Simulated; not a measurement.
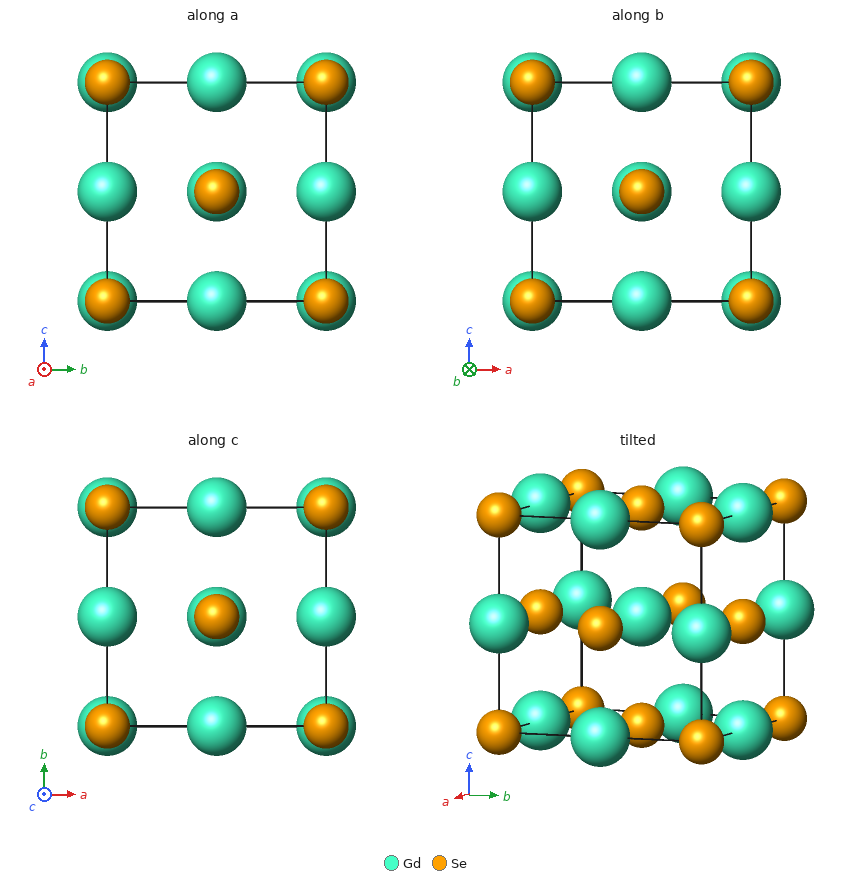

We look at a spheres-only model of the crystal along the a axis, along the b axis, along the c axis and slightly off an axis. Lines trace the edges of the conventional unit cell.

Lattice parameters: a = 5.8438 Å, b = 5.8438 Å, c = 5.8438 Å, α = 90.000°, β = 90.000°, γ = 90.000°.

> Express the structure as a CIF with its space group and independent sites.

```cif
data_structure
_symmetry_space_group_name_H-M 'F m -3 m'
_symmetry_Int_Tables_number 225
_cell_length_a 5.8438
_cell_length_b 5.8438
_cell_length_c 5.8438
_cell_angle_alpha 90.000
_cell_angle_beta 90.000
_cell_angle_gamma 90.000
_cell_volume 199.57
loop_
_atom_site_label
_atom_site_type_symbol
_atom_site_symmetry_multiplicity
_atom_site_Wyckoff_symbol
_atom_site_fract_x
_atom_site_fract_y
_atom_site_fract_z
_atom_site_occupancy
Gd1 Gd 4 b 0.5000 0.0000 0.0000 1
Se1 Se 4 a 0.0000 0.0000 0.0000 1
```

Starting structure: a structure type filled with these elements by a generator (whether the compound takes this form wasn't checked). The geometry is the end of a relaxation with DFT PBE+U, scalar-relativistic, plane waves, PAW.

Run time: the PBE+U cell relaxation behind this (2 atoms in its input) took 31 s of wall time on 4 threads of Arm Neoverse N1, with a peak memory of 0.56 GiB. Command: `dft run input.yaml --threads 4 --pin off --max-ram 10240MiB --backend cpu --events-out ev --progress --plain --runs-dir out`. The host was shared, and the program was a development build.
